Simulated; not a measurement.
System: ZnS.

Method: relaxed lattice of one prototype by several density functionals, zero stress, symmetry kept, spin-unpolarised plane waves.

- prototype: rocksalt
- atoms in cell: 2
- periodic directions: 3

Predict the volume per atom by functional. The cases: r2SCAN; LDA; HSE06; PBE; PBEsol.

The least value, 15.319 Å³, is that of LDA, and the largest, 16.618 Å³, that of PBE. In rising order: LDA (15.319), PBEsol (15.799), r2SCAN (16.214), HSE06 (16.380), PBE (16.618), in Å³. The lattice constant a, in Å, is 5.062 for r2SCAN, 4.967 for LDA, 5.079 for HSE06, 5.104 for PBE and 5.018 for PBEsol.

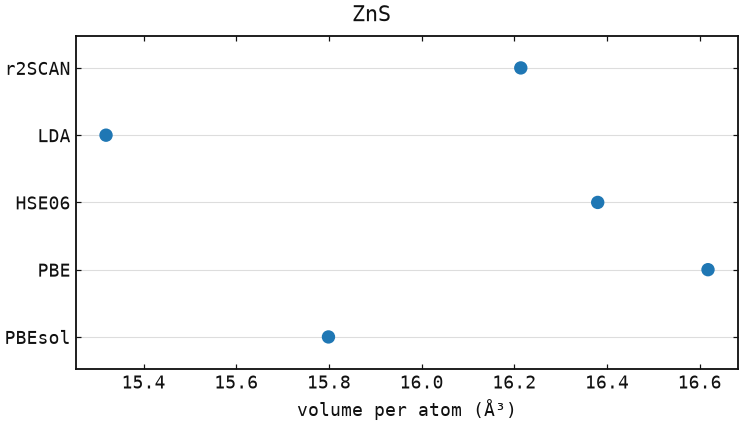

Cost: 5 timed runs behind this (inputs of 2 atoms) took 1.9 to 48 s of wall time each (median 3.1 s), on 2 threads (processor not recorded). The program was a development build.
